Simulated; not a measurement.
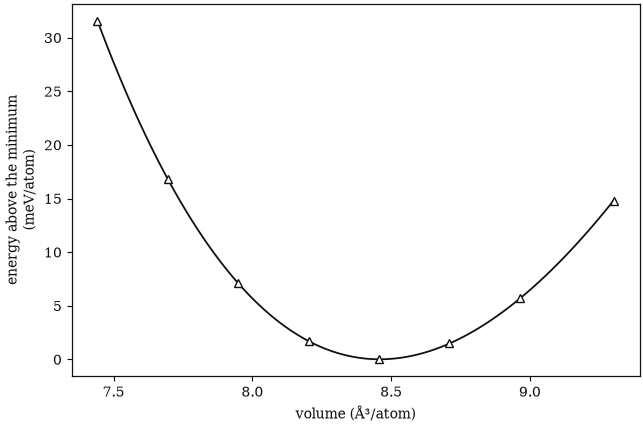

The figure shows the energy above the minimum against volume.

Calculation: third-order Birch-Murnaghan fit to density functional energies at scaled volumes of the given relaxed cell, shape and atoms relaxed at each volume (as far as symmetry leaves them free); energies count from the fitted minimum; plane waves with PAW datasets, Γ-centred k mesh. Level: PBE, no spin polarisation.

For which of these solids was it computed?
A. LiF, P6_3/mmc (No. 194)
B. Si, Fd-3m (No. 227)
C. MgH₂, I4_1/amd (No. 141)

A, LiF: energy above the minimum from 0.0 meV/atom to 31.6 meV/atom, V0 8.459 Å³/atom, B0 66.5 GPa. The others give: MgH₂, energy above the minimum from 0.0 meV/atom to 26.4 meV/atom, V0 11.44 Å³/atom, B0 42.8 GPa; Si, energy above the minimum from 0.0 meV/atom to 102.1 meV/atom, V0 20.46 Å³/atom, B0 88.6 GPa.

For Si, limits of the calculation: a crossing between the sampled k points may be missed; coarse k mesh; structure snapped to symmetry.

Time and hardware: 24 of the runs behind this (inputs of 4 to 6 atoms) took 1.4 to 18 s of wall time each (median 10 s), on one thread of AMD EPYC 9R45 (Zen 5) or Arm Neoverse V1. The hosts were shared with other jobs. The program was a development build.
